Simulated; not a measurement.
# Single-point calculation of TaN (part 1 of 3)

- system: TaN (F-43m, 2 atoms in the cell)
- method: DFT r2SCAN+U+J, scalar-relativistic, plane waves, PAW, U = 4 eV, J = 0.9 eV on Ta atom 1 d, spin-polarised

The structure was built on a prototype by a generator; it need not be a known phase. It belongs to a series of runs on one base structure; here: natural orbitals of the symmetric run, filled by rank. Figures and captions count atoms from 1; the log counts them from 0 in places.

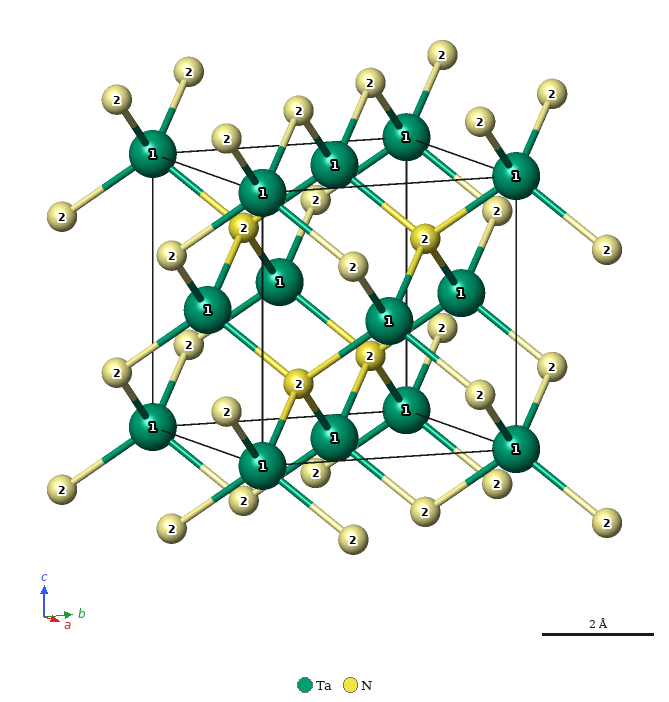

The structure as given in the input (ball-and-stick view of the cell 4 times as large as that of the calculation, set on its symmetry axes, seen slightly off an axis; neighbours outside the cell are drawn fainter; atoms are numbered from 1 in the order of the input). Near neighbours in the crystal (not all of them lie inside the picture): Ta has 4 N at 2.16 Å; N has 4 Ta at 2.16 Å.

Summary:

```tsv
quantity	value
outcome	converged
space group (tolerance 0.01 Å)	F-43m (216)
electrons treated	18
free energy	−10326.9669 eV
Fermi energy	13.789 eV
gap on the k-point mesh	none (metallic)
net moment of the cell	0.85 μB
integrated absolute moment	0.94 μB
pressure	−18.36 GPa
largest force (length of the vector)	under 0.001 eV/Å
hardware	2 threads of Arm Neoverse N1, 16 GiB of memory available, shared host
wall time	79 s (CPU time 2.6 min)
peak memory	0.48 GiB
```

The program warns: the typed occupations were not kept; the occupation matrices lower the symmetry. Spin–orbit coupling is left out, which matters for Ta. The cell is under a tension of 18.4 GPa at this level, so it is not at its volume of zero pressure.

The input:
```yaml
crystal:
  lattice:
    - [0.0, 2.49114377, 2.49114377]
    - [2.49114377, 0.0, 2.49114377]
    - [2.49114377, 2.49114377, 0.0]
  atoms:
    - { symbol: Ta, position: [0.0, 0.0, 0.0], spin: 2.0 }
    - { symbol: "N", position: [0.25, 0.25, 0.25] }
basis:
  ecutwfc: 500
  ecutrho_ratio: 4
kpoints:
  mp_grid: { grid: [7, 7, 7] }
hamiltonian:
  xc: r2scan
  hubbard:
    sites:
      - { site: 0, l: d, u: 4.0, j: 0.9, starting_ns: [{ spin: up, occupation_matrix: s0up }, { spin: down, occupation_matrix: s0down }] }
    occupation_matrices:
      s0up:
        matrix:
          - [0.02, 0.0, 0.0, 0.0, 0.0]
          - [0.0, 0.02, 0.0, 0.0, 0.0]
          - [0.0, 0.0, 0.97, 0.0, 0.0]
          - [0.0, 0.0, 0.0, 0.02, 0.0]
          - [0.0, 0.0, 0.0, 0.0, 0.97]
      s0down:
        matrix:
          - [0.02, 0.0, 0.0, 0.0, 0.0]
          - [0.0, 0.02, 0.0, 0.0, 0.0]
          - [0.0, 0.0, 0.02, 0.0, 0.0]
          - [0.0, 0.0, 0.0, 0.02, 0.0]
          - [0.0, 0.0, 0.0, 0.0, 0.02]
    ns_hold: { iters: 10 }
scf:
  occupations: { method: gaussian, width: 0.05 }
  lower_state_search: "off"
  max_iter: 150
output:
  forces: true
  stress: true
  eigenvalues: true
  populations: true
  hubbard: { sites: [{ site: 0, l: d }] }
  write_density: true
  write_potential: true
  elf: true
  volumetric_format: npy
magnetization:
  spin_polarized: true
```

Launched with:
```bash
dft run input.yaml --threads 2 --pin off --max-ram 3072MiB --backend cpu --events-out ev --progress --plain --runs-dir out
```

What the program printed:
```
Warning: crystal.symmetry: narrowed to the stabiliser of the occupation matrices — unitary ops 24 → 8; lowered by the specified shell (site 0, l: d); largest admitted image defect 4.4e-16, smallest excluded 9.5e-1 — at a splitting's scale: the group the occupation matrices' own texture admits
Ta: projections on atomic orbitals take those of the free atom [Kr 4d10 4f14] 5s2 5p6 5d3 6s2, of charge +0.00 (hamiltonian.pseudopotentials.projection_atoms); the dataset's partial waves leave at most 6.0e-5 of an orbital's norm unspanned inside its sphere
N: projections on atomic orbitals take those of the free atom [He] 2s2 2p3, of charge +0.00 (hamiltonian.pseudopotentials.projection_atoms); the dataset's partial waves leave at most 9.3e-9 of an orbital's norm unspanned inside its sphere
Engine: dft, aarch64-unknown-linux-gnu
Pseudopotentials: kind: paw
Pseudopotential: Ta, paw, valence charge 13, recommended cutoff 500 eV (meta_gga), Ta.paw
Pseudopotential: N, paw, valence charge 5, recommended cutoff 500 eV (meta_gga), N.paw
Functional definition: r2SCAN
  parameter k0 = 0.174
  parameter k1 = 0.065
  parameter a1 = 4.9479
  exchange = r2scan_x(k0 = k0, k1 = k1, a1 = a1)
  correlation = r2scan_c
Crystal: 2 atoms, lattice volume = 30.919 Å³
Basis set: ecut = 500 eV, 749 PW (Γ), exchange–correlation on 108×108×108 points (64 copies of the dense FFT grid, shifted against one another)
Bands: 14, of which v1, the nominal top of the filled ones, is band 9 counted from 1 (8 counted from 0)
Symmetry: 8 space group operations
k-points: 40 of 343 (time reversal used)
Non-local potential: Ta, projectors of the file, l = 0: 3, l = 1: 2, l = 2: 2, l = 3: 1
Non-local potential: N, projectors of the file, l = 0: 2, l = 1: 2, l = 2: 1
PAW form: soft (Blöchl's): semilocal exchange-correlation on the pseudo side does not see the compensation charge
PAW frozen core: Ta, regenerated for the run's functional (the file was generated under x = pbe(κ = 0.804, μ = 0.2195149727645171), c = pbe(β = 0.06672455060314922))
PAW frozen core: N, regenerated for the run's functional (the file was generated under x = pbe(κ = 0.804, μ = 0.2195149727645171), c = pbe(β = 0.06672455060314922))
PAW one-centre angular grid: Ta, 590 points (default); XC on 160 Gauss nodes
PAW one-centre angular grid: N, 302 points (default); XC on 160 Gauss nodes
Initial density: superposition of atomic densities (chi_scale 0.1, normalization cell, long waves kept (reshape's long-wave potential 0.00 eV rms))
Starting moments: Σ|m| = 2 μB on 1 of 2 sites
Initial wavefunctions: pseudopotential atomic-orbital guess
Functional: x = r2scan, c = r2scan; τ floored in thin density (d = 2e-4 eV/Å³)
```
